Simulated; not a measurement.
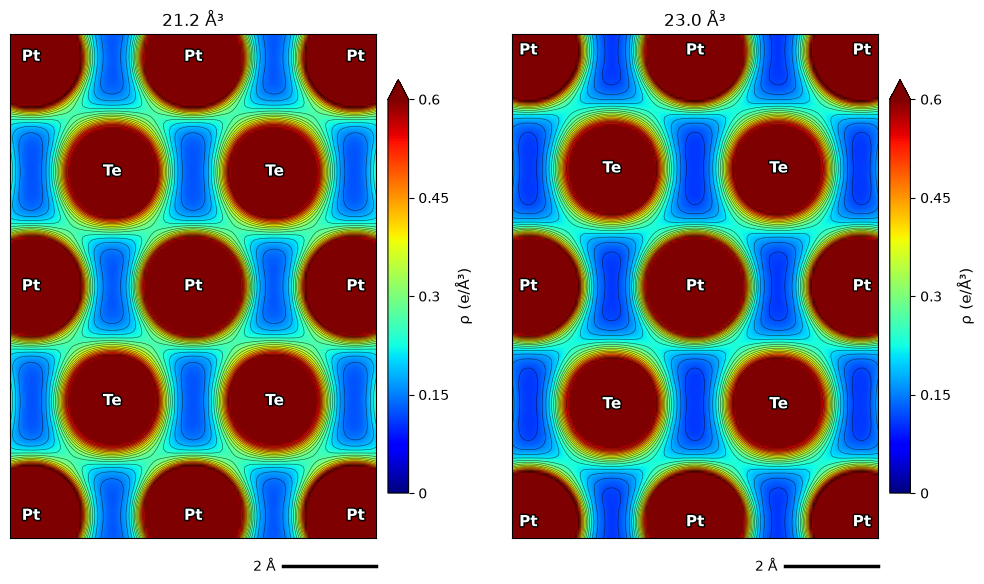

TePt. The valence charge density (pseudo) of cells scaled evenly to different volumes (given per atom above each panel), on the (110) plane of each (indices in the axes of the cell below), at one length scale and on one colour scale.

A generated structure, not necessarily the stable one; built by placing these elements on a known structure type.

These are results of an electronic-structure code, Kohn-Sham DFT of a periodic cell, PBE, built-in PAW, not measurements.

In a PAW calculation such maps are meaningful between the atoms, not at the nuclei.

The largest cell:

```
Pt Te
1.0
     3.58276    0.00000    0.00000
     0.00000    3.58276    0.00000
     0.00000    0.00000    3.58276
Pt Te
1 1
Direct
  0.00000 0.00000 0.00000
  0.50000 0.50000 0.50000
```

| volume (Å³/atom) | Te–Pt contact in the plane (Å) | ρ at its midpoint (e/Å³) | pressure (GPa) | 
| --- | --- | --- | --- |
| 21.19 | 3.019 | 0.264 | −4.4 | 
| 22.54 | 3.082 | ? | ? | 
| 22.99 | 3.103 | 0.230 | −11.1 | 

**Estimate the missing row, and compare with the calculation.**

Over the known rows ln ρ falls by 1.64 per Å of Te–Pt distance (the line through the two), which gives 0.238 e/Å³ at 3.082 Å; the calculation gives 0.238 e/Å³. For the pressure, a straight line in volume between the neighbouring rows gives −9.4 GPa; the calculation gives −9.7.

Timing: 3 timed runs behind this (PBE single point; inputs of 2 atoms) took 1.4 to 1.6 s of wall time each, on one thread of Intel Xeon at 2.3 GHz. Launch command: `dft run input.yaml --threads 1 --pin off --max-ram 3584MiB --backend cpu --events-out ev --progress --plain --runs-dir out`. The hosts were shared with other jobs. The program was a development build.
